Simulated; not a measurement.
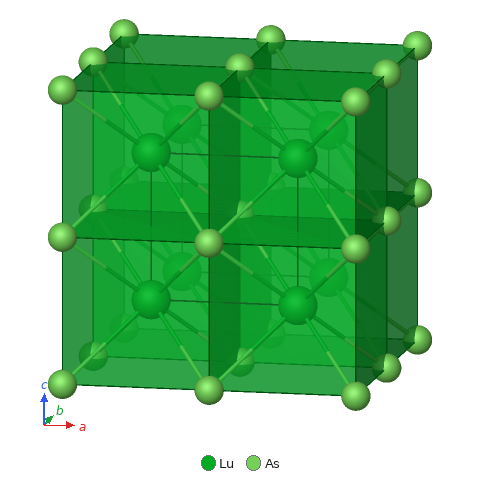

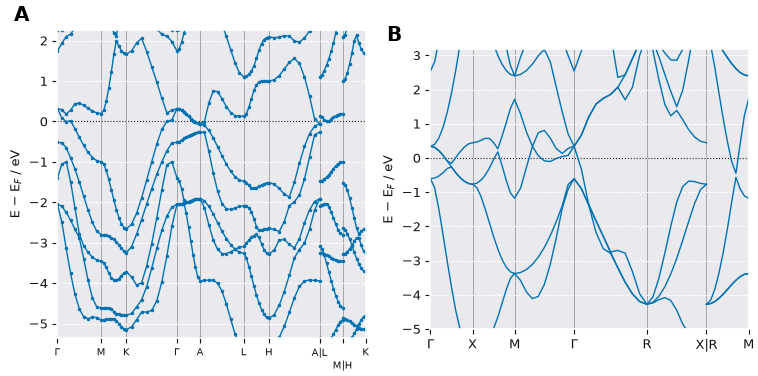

The first picture shows a structure, the second two computed band structures of different materials (energies from the Fermi level, put mid-gap where there is a gap). The structure was calculated with DFT, PBE, plane waves, PAW, no spin polarisation.

Which plot belongs to the structure shown?

B. The structure is LuAs, space group Pm-3m (No. 221), 2 atoms in the cell, CsCl type, and the calculation gives a metal. The other plot: A is ZnGeAs₂, space group P3m1, 4 atoms in the cell (PBE, metal).

Of two timed runs behind this (PBE band structure; inputs of 2 to 4 atoms), the shorter needed 4.2 s of wall time and the longer 21 s, on 2 threads (processor not recorded). The program was a development build.
